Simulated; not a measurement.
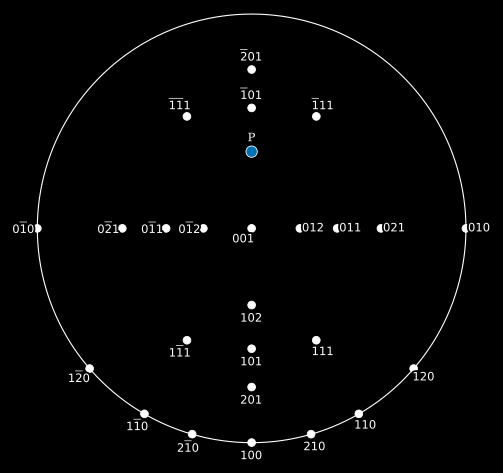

Stereographic projection of plane normals (upper hemisphere) centred on (0 0 1). Crystal: Yb, the end point of a relaxation with the program, DFT, PBEsol, plane waves (420 eV) with PAW, scalar-relativistic; the starting structure was generated, so it need not be a known form of this composition. Symmetry computed with spglib at a tolerance of 0.002 Å; standard conventional cell.

a = 3.569 Å, b = 6.176 Å, c = 5.860 Å, α = 90.00°, β = 90.03°, γ = 90.00°.

Question: Index the pole marked P.

Answer: P is (−1 0 2), 39.4° from the centre.

Question: What is the angle between the normals of (0 1 0) and (1 0 0), and what are their d_hkl = 1/|g|?

Answer: 90.0°; d = 6.176 Å and 3.569 Å.

Run time: the PBEsol relaxation behind this (2 atoms in its input) took 1.9 min (wall time) on 2 threads of AMD EPYC 9R45 (Zen 5). The host was shared with other jobs. The program was a development build.
